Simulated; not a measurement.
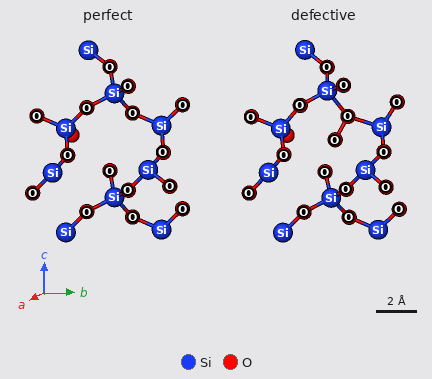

Left: perfect SiO2. Right: the same region with one point defect, after relaxing the atoms in a supercell of 72 sites. A ball-and-stick model of the atoms within 5.4 Å of one point, in a slice 4.2 Å thick across the line of sight, seen slightly off an axis.

Level of theory: DFT, PBEsol, PAW, plane waves. Settings: plane-wave cutoff 420 eV; k-point mesh 1 × 1 × 1; mesh shifted by (0.25, 0.25, 0.25); collinear spin. Fermi-Dirac smearing of 0.01 eV. A uniform background neutralises the charged cell. The axes drawn are those of the host's conventional cell.

> Which defect is it?

An extra oxygen atom is put between the host's atoms (an interstitial).

The charge state of the cell is +1.

> How does the lattice respond?

The O atom starts at a place that has, in the undisturbed host, about 6 O at 2.24 to 2.52 Å, 3 Si at 2.40 to 2.66 Å around it and ends with 1 O at 1.37 Å. Of the host's atoms, an oxygen atom moves furthest from its site, by 0.30 Å. The O atom itself moves about 0.87 Å from where it was put, the exact value depending on how a shift of the host is counted. The cell's net moment is 1.00 μB.

Limits of the set-up: the cell is charged, on a uniform background, and energies carry no finite-size correction.

Cost: the PBEsol relaxation behind this (73 atoms in its input) took 38 s (wall time) on one NVIDIA GB300 GPU, with 8 threads of Arm Neoverse V2. The command was `dft run in.yaml --threads 8 --pin off --max-ram 118750MiB --runs-dir r --events-out ev --progress --plain --backend cuda --devices 0,`. The machine was shared, so the time is rough. The program was a development build.
